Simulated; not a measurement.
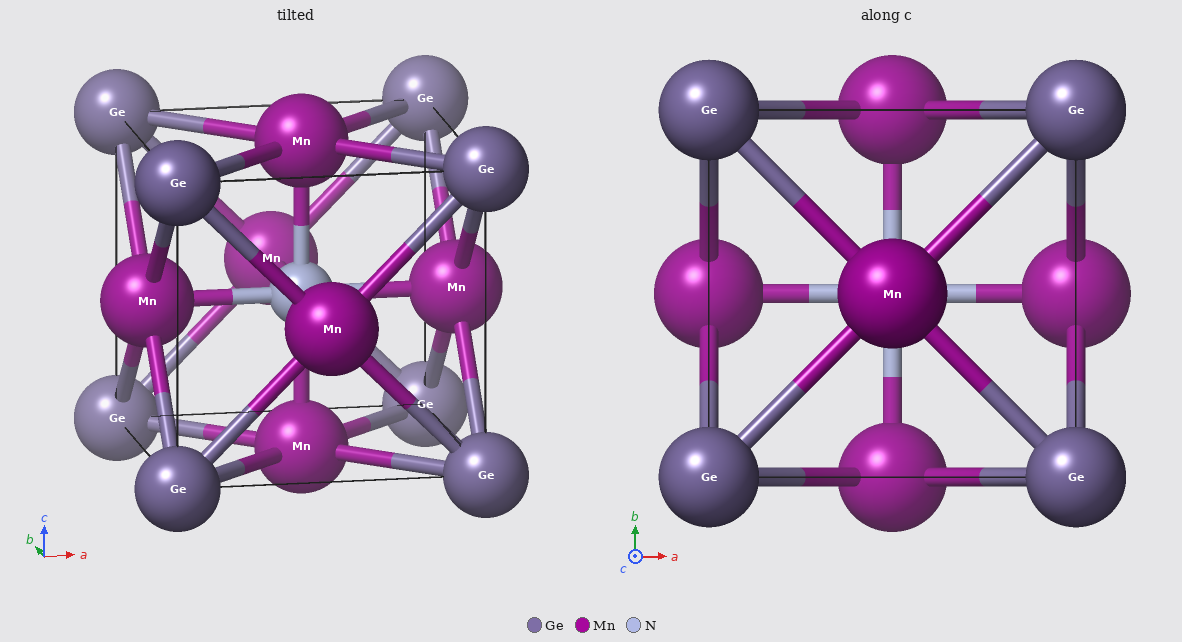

Shown here is a ball-and-stick view of the crystal, taken slightly off an axis and along the c axis. The conventional unit cell is drawn as a box. Cell: a = 3.88 Å, b = 3.88 Å, c = 3.88 Å, α = 90.00°, β = 90.00°, γ = 90.00°.

About the cell: it is a generated cell, made by putting these elements into a known structure type (the compound may or may not exist in this form), and it is unrelaxed. A calculation with the program used it as input.

Question: Explain the picture.

Answer: It has the composition Mn₃GeN. It belongs to space group Pm-3m (No. 221) and has a primitive cubic lattice. Its structure type: cubic antiperovskite. Counting shared atoms by their share gives 3 Mn, 1 Ge, 1 N, or 5 atoms. Ge bonds to twelve Mn in a cuboctahedral arrangement at about 2.7 Å. The coordination shell of Mn holds four Ge and two N in a distorted octahedral arrangement (about 2.7 Å to Ge, 1.9 Å to N). Around each N lie six Mn in an octahedral arrangement at about 1.9 Å. Some metal-metal contacts may not be counted. The bonds build a three-dimensional framework.

All computed values are from the program, DFT, PAW plane waves, HSE06. Settings: wavefunction cutoff 420 eV, 5×5×5 k-mesh, Fermi-Dirac smearing of 0.1 eV, collinear spins.

Question: Which atoms carry magnetic moments in this run, and how do they order?

Answer: The state reached is ferrimagnetic. Sizes: Mn 3.3 μB; net moment 3.7 μB in the run's cell of 5 atoms.

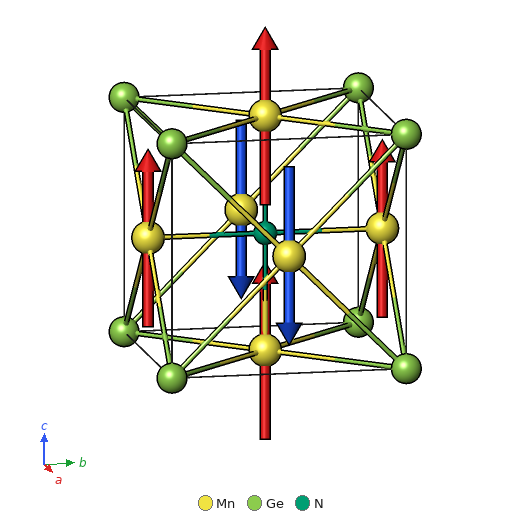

Site moments above 0.25 μB as arrows, small induced ones on non-metal atoms left out (red along the largest or up, blue against, purple across). The run's cell of 5 atoms is drawn.

Question: Classify it as metallic or gapped, with the value.

Answer: No gap: in this calculation bands cross the Fermi level.

Question: What net charge does each kind of atom have (Bader)?

Answer: Mn +0.89 e; Ge -0.97 e; N -1.71 e.

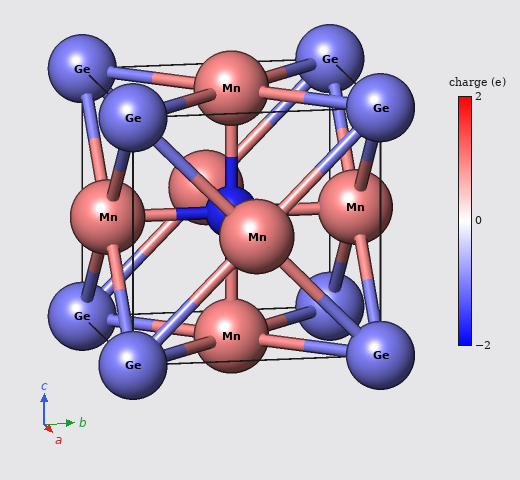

The atoms coloured by those charges. The run's cell of 5 atoms is drawn.

Question: Is the structure relaxed at this level of theory?

Answer: No. All forces vanish to within 0.01 eV/Å. The pressure is 22.4 GPa, so the cell would expand.

The run behind this (5 atoms in its input) needed 2.8 min of wall time on 2 threads (processor not recorded). The program was a development build.
